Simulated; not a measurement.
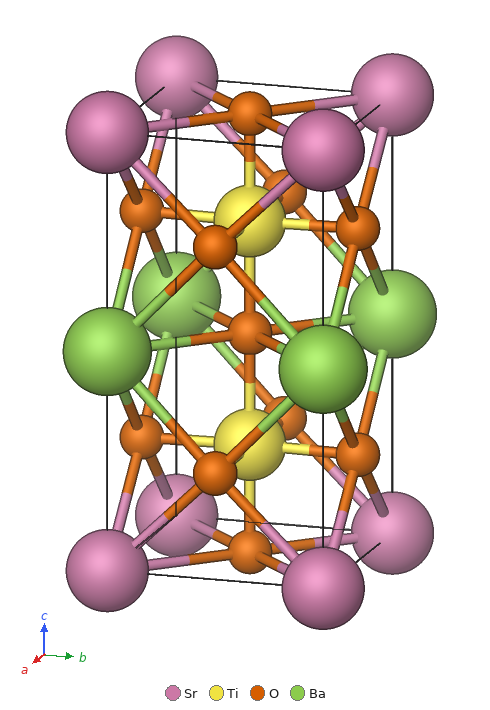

The structure above is drawn in ball-and-stick style and viewed slightly off an axis. The lines enclose the conventional unit cell; boundary atoms appear with their images.

BaSrTi2O6, space group P4/mmm (No. 123), a = 3.951 Å, b = 3.951 Å, c = 7.899 Å, α = 90.00°, β = 90.00°, γ = 90.00°. Provenance: a structure type filled with these elements by a generator (whether the compound takes this form wasn't checked). Earlier steps of the study may have refined or changed the cell and positions. It was the input of a calculation with the program.

This one geometry was computed with an electronic-structure code (DFT, plane waves, PAW) at five levels of theory: r2SCAN, HSE06, PBE with spin-orbit coupling, PBE and PBE0. It was relaxed beforehand with r2SCAN.

Which level gives the highest pressure at this volume, and what does that say about its equilibrium volume?

Answer. Highest: PBE with spin-orbit coupling (3.6 GPa) and PBE (3.6 GPa), which points to the largest equilibrium volume. Lowest, with the smallest volume: HSE06 (-2.0 GPa) and PBE0 (-2.1 GPa). Levels within 0.5 GPa of each other can't be told apart.

How does the band gap change with the level of theory?

Answer. PBE with spin-orbit coupling: a gap of 1.84 eV, indirect; PBE: a gap of 1.85 eV, indirect; r2SCAN: a gap of 2.21 eV, indirect; HSE06: a gap of 3.26 eV, indirect; PBE0: a gap of 4.00 eV, indirect.

Collect the results in a table.

Answer.
| level | cutoff (eV) | k-mesh of the run's cell | gap (eV) | pressure (GPa) |
| --- | --- | --- | --- | --- |
| r2SCAN | 500 | 6×6×4 | 2.21 | 0.0 |
| HSE06 | 420 | 4×4×2 | 3.26 | -2.0 |
| PBE with spin-orbit coupling | 420 | 6×6×4 | 1.84 | 3.6 |
| PBE | 420 | 6×6×4 | 1.85 | 3.6 |
| PBE0 | 420 | 4×4×2 | 4.00 | -2.1 |

Gaps are taken on the k-mesh, the band path or extra points of each run.

Run times: 5 timed runs behind this (inputs of 10 atoms) needed 7.3 to 44 s of wall time each (median 12 s), on 2 threads of AMD EPYC 7R13 (Zen 3), plus one NVIDIA H100 GPU for 3 of the runs. Among them: PBE band structure, 9 s on 2 threads; r2SCAN single point, 12 s on 2 threads; HSE06 single point, 35 s on one NVIDIA H100 GPU, with 2 threads; PBE0 single point, 44 s on one NVIDIA H100 GPU, with 2 threads. The times give a sense of scale, and aren't a controlled comparison. The hosts were shared, and the program was a development build.
